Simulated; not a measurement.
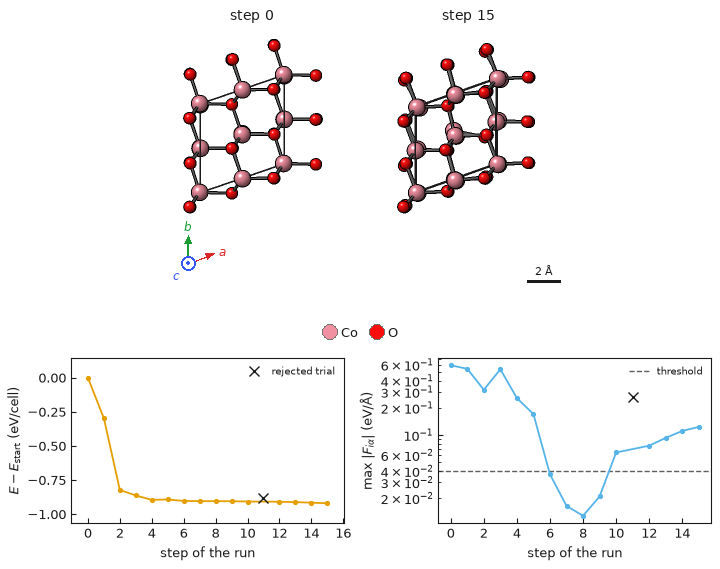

First and last geometry of a relaxation of a crystal of Co$_{8}$O$_{7}$ (a generated structure, set up in P1) (coarse preliminary run), with the history of the run. The picture is a ball-and-stick view of the cell of the calculation, reduced to other axes (origin shifted), seen along the c axis. Lengths and directions refer to the drawn axes.

Case: 1 of 8 O atoms taken out at random.

Method: DFT PBE, scalar-relativistic, plane waves, PAW. Set-up: plane-wave cutoff 420 eV; k-point mesh 3 × 3 × 3; occupations gaussian; smearing width 0.1 eV; collinear spin; cell and atoms relaxed; force threshold 0.04 eV/Å; at most 50 steps.

**Read the history and describe the run.**

The run was cut off at its time limit before it had confirmed the relaxation, so the last structure need not be the relaxed one. After 14 accepted moves (15 points after the start) the energy has fallen by 0.919 eV per cell of the calculation. Largest force component: 0.6 eV/Å at the start, 0.12 eV/Å at the end. Pressure: −4.52 GPa at the start and −0.23 GPa at the end. The line search rejected the trial step at point 11 of the run, counted from 0. A Co atom moves most relative to the cell: 0.34 Å roughly along [−1 2 −1]. Largest moves by element: Co 0.34 Å, O 0.17 Å. Cell: a 6.299 → 6.041 Å (−4.1 %), b 6.299 → 6.066 Å (−3.7 %), c 6.299 → 6.028 Å (−4.3 %), α 61.2° → 61.0°, β 61.2° → 62.3°, γ 61.2° → 60.8°. Volume −11.2 %. Near-neighbour distances that change, for instance: Co–O 2.025 → 1.908 Å, Co–O 2.003 → 1.908 Å, Co–O 1.920 → 1.844 Å, Co–O 1.992 → 1.922 Å. Among the angles between lasting bonds that change: Co–O–Co 108.5° → 130.6°, Co–O–Co 107.8° → 129.6°, Co–O–Co 111.2° → 130.1°. The space group stays P1 (No. 1). Cost: 12 min on 4 threads of Intel(R) Xeon(R) Platinum 8259CL CPU @ 2.50GHz (Skylake/Cascade Lake), with other jobs on the host, peak memory 1.2 GiB.
